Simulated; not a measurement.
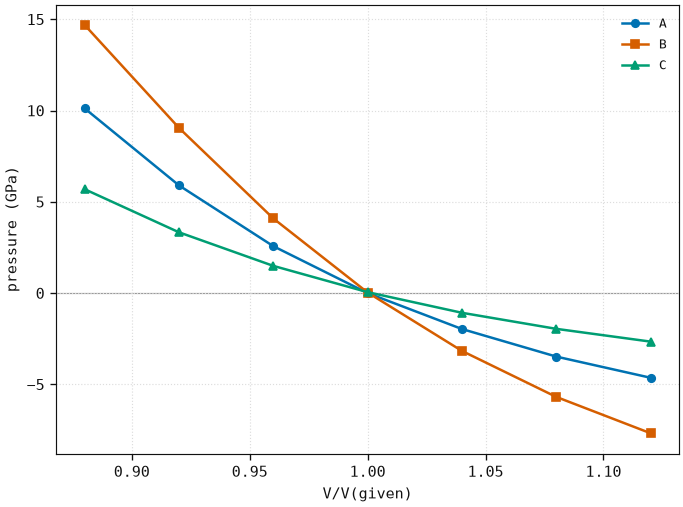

The plot gives the computed pressure against V/V(given), with one curve for each element, for Co, Cr and Pd (all in space group Fd-3m (No. 227)). The labels are replaced by letters.

Computed with an electronic-structure code: plane-wave DFT, scalar-relativistic PAW made under PBE with cores redone for the functional, no dispersion; the given relaxed cell is scaled uniformly, energy at zero smearing counts from the unscaled cell, pressure at the given Fermi-Dirac smearing is positive in compression. Level: BLYP, spin-polarised.

- wave cutoff: 420 eV
- smearing width: 0.05 eV

Q: Which letter stands for which compound?

A: A: Pd; B: Co; C: Cr.

Note: search for a lower magnetic state is off.

Time and hardware: 21 timed runs behind this (BLYP equation of state; inputs of 2 atoms) needed 3.9 to 9.7 s of wall time each (median 4.9 s), on 2 threads (processor not recorded). The program was a development build.
